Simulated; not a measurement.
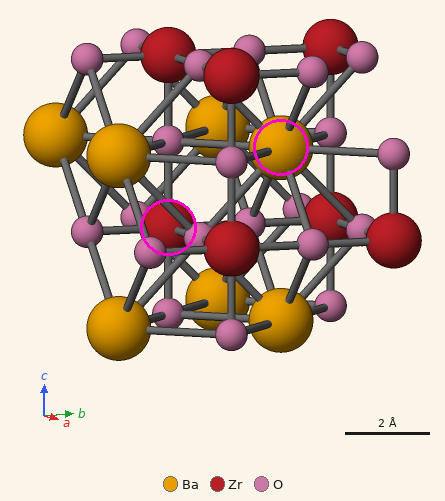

Perfect BaZrO3. A ball-and-stick model of the atoms within 5.4 Å of one point, seen slightly off an axis.

The calculation used DFT, PBEsol, PAW, plane waves. (plane-wave cutoff 420 eV; k-point mesh 1 × 1 × 1; mesh shifted by (0.25, 0.25, 0.25); collinear spin) Fermi-Dirac smearing of 0.01 eV. The axes drawn are those of the host's conventional cell.

A barium atom is replaced by yttrium and a zirconium atom is replaced by barium, the two sites 3.6 Å apart at the ringed places, in charge state 0. The supercell has 40 sites, and the atoms are relaxed at the host's cell.

### Predict the relaxed surroundings of the defect.

In the host the Ba atom has 12 O at 2.96 Å; the Y atom ends with 5 O at 2.19 to 2.47 Å. In the host the Zr atom has 6 O at 2.09 Å; the Ba atom ends with 6 O at 2.40 to 2.51 Å. Of the host's atoms, an oxygen atom moves furthest from its site, by 1.24 Å. The Y atom itself moves 0.35 Å from where it was put. The Ba atom itself moves 0.33 Å from where it was put. The cell's net moment is 1.00 μB.

The relaxed defect, seen from the same direction:

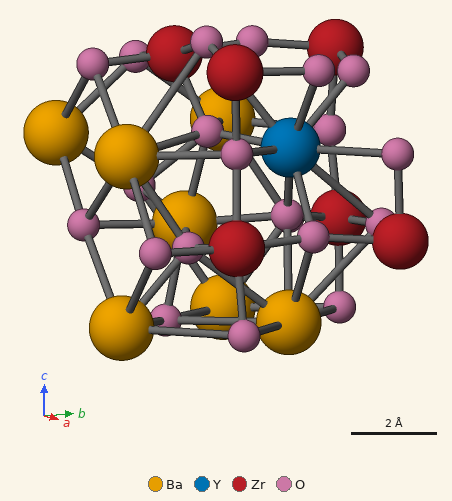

Limits of the set-up: the periodic images lie only 8.4 Å apart, so the values are limited by the cell's size.

Run time: the PBEsol relaxation behind this (40 atoms in its input) needed 5.4 min of wall time on 7 threads of Arm Neoverse V2. Launch command: `dft run in.yaml --threads 7 --pin off --max-ram 13300MiB --runs-dir r --events-out ev --progress --plain`. The machine was shared with other jobs. The program was a development build.
